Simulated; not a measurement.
System: AlN, space group P3m1 (No. 156) (cell built by us, not taken from a database).

Starting cell:
```xyz
16
Lattice="3.1208 0.0000 0.0000 -1.5604 2.7027 0.0000 0.0000 0.0000 20.2240" Properties=species:S:1:pos:R:3 pbc="T T T"
Al    0.0000    1.8018   16.7363
Al    0.0000    0.0000   14.1971
Al    1.5604    0.9009    6.6445
Al    1.5604    0.9009   11.6792
Al    0.0000    0.0000    9.1615
Al    0.0000    1.8018    1.5673
Al    0.0000    0.0000    4.1065
Al    1.5604    0.9009   19.2743
N     1.5604    0.9009    0.9550
N     1.5604    0.9009   13.5843
N     0.0000    1.8018   18.6518
N     0.0000    0.0000    6.0221
N     0.0000    0.0000   16.1132
N     0.0000    0.0000   11.0665
N     0.0000    1.8018    3.4834
N     1.5604    0.9009    8.5492
```

Calculation: elastic stress-strain coefficients at zero temperature from small strains of the given cell, Voigt order xx yy zz yz xz xy, Cartesian axes of the cell vectors; plane waves with PAW datasets, Γ-centred k mesh. Level: PBE, no spin polarisation.

wave cutoff 420 eV; k mesh 12×12×2; occupations fixed; ions relaxed; strain amplitude 0.002.

What does the calculation give for the Young's modulus as a surface whose radius and colour give its value in each direction?

Over all directions E runs from 277 to 368 GPa, a ratio of 1.33. E is 314 GPa along x, 314 GPa along y and 368 GPa along z, and 278 GPa along the body diagonal x + y + z. The Hill averages are K = 193 GPa and G = 120 GPa, Poisson's ratio 0.24; K/G = 1.60.

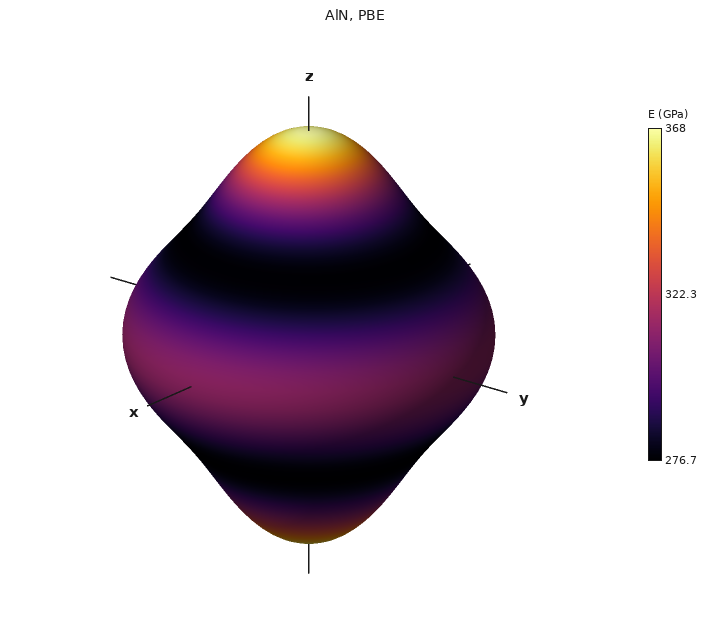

Time and hardware: a run of the PBE elastic-constant calculation behind this (16 atoms in its input) took 20 min of wall time on 4 threads of Arm Neoverse V1, with a peak memory of 1.3 GiB. The command was `dft run input.yaml --threads 4 --pin off --max-ram 8192MiB --backend cpu --events-out ev --progress --plain --runs-dir out`. The host was shared, so the time is rough. The program was a development build.
